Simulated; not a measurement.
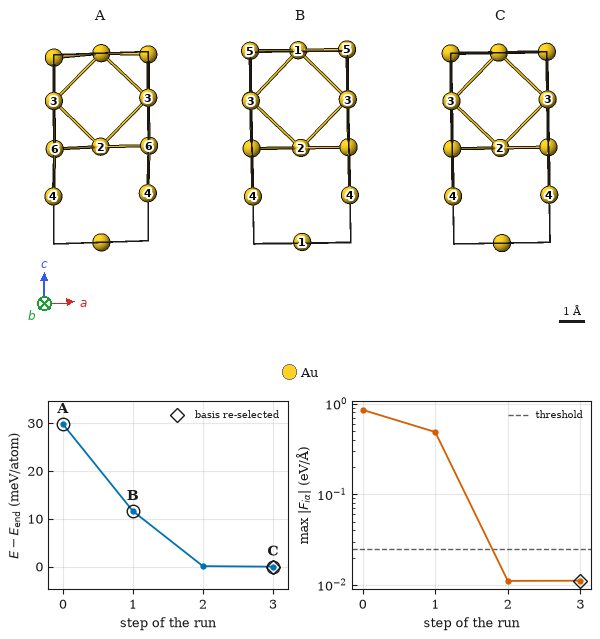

Frames of a relaxation of a crystal of Au (a generated structure, set up in P1) (coarse preliminary run), marked on the history of the run. The picture is a ball-and-stick view of the cell of the calculation, seen along the b axis.

Level of theory: DFT PBE, scalar-relativistic, plane waves, PAW. Set-up: plane-wave cutoff 420 eV; k-point mesh 6 × 6 × 4; occupations gaussian; smearing width 0.2 eV; no spin polarisation; cell and atoms relaxed; force threshold 0.025 eV/Å; at most 60 steps.

Question: What happens along the run?

Answer: Au5 moves most relative to the cell: 0.13 Å along [0 −1 1]. The volume changes by +1.9 %, with a 3.921 → 3.994 Å (+1.9 %), b 4.025 → 3.994 Å (−0.8 %), c 7.855 → 7.911 Å (+0.7 %), β 88.0° → 90.0°. Near-neighbour distances that change, for instance: Au3–Au5 2.665 → 2.811 Å, Au1–Au3 2.688 → 2.810 Å, Au4–Au5 2.918 → 2.812 Å, Au2–Au3 2.712 → 2.810 Å. The space group (tolerance 0.01 Å) goes from P1 (No. 1) to P4/mmm (No. 123). After 2 accepted moves (3 points after the start) the energy has fallen by 29.8 meV per atom. The largest force component goes from 0.86 to 0.011 eV/Å. The pressure goes from 3.12 to 0.10 GPa. At 1 point the geometry stayed and the basis and grid were re-selected for the new cell (energy shift of 0.1 meV per atom at most each time). Cost: 3 min on 1 thread of Intel(R) Xeon(R) Platinum 8375C CPU @ 2.90GHz (Ice Lake) (shared host), peak memory 0.73 GiB. Energy changes below include the shifts from bases selected anew. From step 0 to 1: Au5 moves most (0.20 Å), volume +4.3 %, energy −18.2 meV per atom. From step 1 to 3: Au5 moves most (0.06 Å), volume −2.4 %, energy −11.6 meV per atom.
